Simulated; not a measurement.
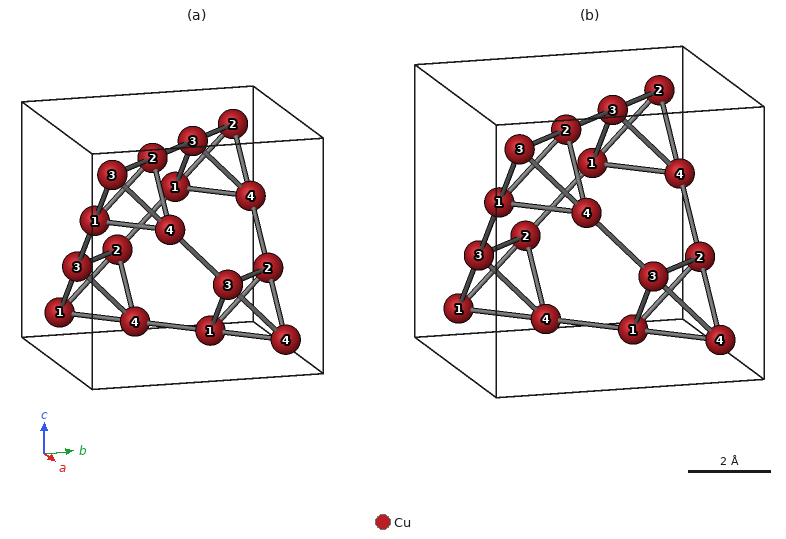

The structure of crystalline Cu (built on the random type) (coarse preliminary run) before (left) and after (right) a relaxation, at one scale.

A ball-and-stick model of the conventional cell (4 times the calculation's cell), seen slightly off an axis. Lengths and directions refer to the drawn axes.

Case: random cell with space group Fd-3m (No. 227).

These are results of DFT PBE, scalar-relativistic, plane waves, PAW, not measurements. Set-up: plane-wave cutoff 420 eV; k-point mesh 6 × 6 × 6; occupations gaussian; smearing width 0.1 eV; no spin polarisation; cell and atoms relaxed; force threshold 0.04 eV/Å; at most 70 steps.

### Summarise the run.

No atom moves by more than 0.005 Å relative to the cell. The volume changes by +55.3 %, with a = b = c 5.913 → 6.847 Å (+15.8 %). Some distances before and after: Cu1–Cu2 2.091 → 2.421 Å. The space group stays Fd-3m (No. 227). Over 6 accepted moves (8 points after the start) the energy falls by 4.478 eV per cell of the calculation. All forces vanish by symmetry, so only the cell relaxes. The pressure goes from 76.84 to −0.02 GPa. The SCF was repeated twice at an unchanged geometry on a basis and grid sized afresh for the cell, which shifted the energy by 0.214 eV per cell of the calculation at most.

The PBE cell relaxation behind this (4 atoms in its input) took 34 s (wall time) on one thread (processor not recorded). The program was a development build.
